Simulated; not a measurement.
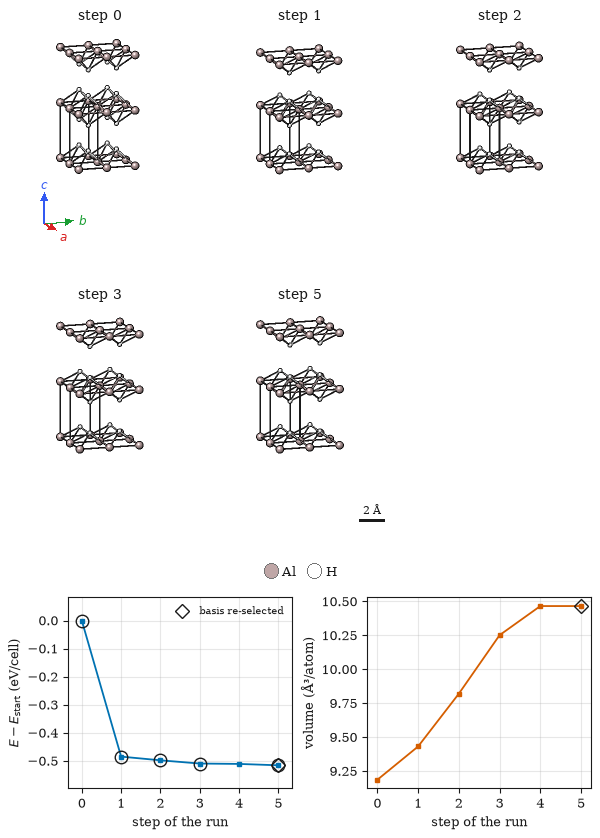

Frames of a relaxation of a crystal of AlH₂ (a generated structure, set up in P4/mmm) (coarse preliminary run), marked on the history of the run. Style: ball-and-stick. Shown: the cell of the calculation, repeated 2 × 2 × 2 with one cell outlined, slightly off an axis.

Theory: DFT PBE, scalar-relativistic, plane waves, PAW.

Input file:
```yaml
crystal:
  lattice:
    - [2.43422664, 0.0, 0.0]
    - [0.0, 2.43422664, 0.0]
    - [0.0, 0.0, 4.65078749]
  atoms:
    - { symbol: Al, position: [0.0, 0.0, 0.0] }
    - { symbol: H, position: [0.5, 0.5, 0.27000001] }
    - { symbol: H, position: [0.5, 0.5, 0.72999999] }
basis:
  ecutwfc: 420
kpoints:
  mp_grid: { grid: [8, 8, 4] }
hamiltonian:
  xc: pbe
scf:
  occupations: { method: gaussian, width: 0.1 }
  lower_state_search: "off"
output:
  forces: true
  stress: true
  eigenvalues: true
relax:
  adjacent_minimum: "off"
  f_tol: 0.04
  max_steps: 70
  cell: { stress_tol: 0.4 }
```

Launched with:
```bash
dft run input.yaml --threads 1 --pin off --max-ram 2560MiB --backend cpu --events-out ev --progress --plain --runs-dir out
```

Question: Describe the path.

Answer: The energy falls by 0.516 eV per cell of the calculation in 4 accepted moves (5 points after the start). The largest force component goes from 1.1 to 0.0046 eV/Å. Pressure: 7.20 GPa at the start and 0.12 GPa at the end. The SCF was repeated once at an unchanged geometry on a basis and grid sized afresh for the cell, which shifted the energy by 4.9 meV per cell of the calculation at most. The largest moves relative to the cell, 0.24 Å, are those of H2 and H3. H2 goes along −c. Al stays in place. The volume changes by +13.9 %, with a = b 2.434 → 2.580 Å (+6.0 %), c 4.651 → 4.716 Å (+1.4 %). Among the contacts that change: Al1–Al1 2.434 → 2.580 Å, Al1–H2 2.131 → 2.096 Å. The space group stays P4/mmm (No. 123). Energy changes below include the shifts from bases selected anew. From step 0 to 1: H atoms move most (0.17 Å), volume +2.7 %, energy −0.485 eV per cell of the calculation. From step 1 to 2: H atoms move most (0.04 Å), volume +4.1 %, energy −13.1 meV per cell of the calculation. From step 2 to 3: volume +4.4 %, energy −11.5 meV per cell of the calculation. From step 3 to 5: volume +2.1 %, energy −6.3 meV per cell of the calculation.

| step | E − E(0), meV/atom | largest force component, eV/Å | pressure, GPa | volume, Å³/atom | note |
| --- | --- | --- | --- | --- | --- |
| 0 | 0.00 | 1.0506 | 7.20 | 9.186 |  |
| 1 | -161.53 | 0.0151 | 4.46 | 9.431 |  |
| 2 | -165.91 | 0.1711 | 2.99 | 9.820 |  |
| 3 | -169.75 | 0.0677 | 0.91 | 10.252 |  |
| 4 | -170.20 | 0.0038 | -0.01 | 10.466 |  |
| 5 | -171.84 | 0.0046 | 0.12 | 10.466 | same geometry, new basis |

Cost: the PBE cell relaxation behind this (3 atoms in its input) took 3.4 s of wall time on one thread of Intel Xeon 6975P-C (Granite Rapids), with a peak memory of 0.34 GiB. The host was shared with other jobs. The program was a development build.
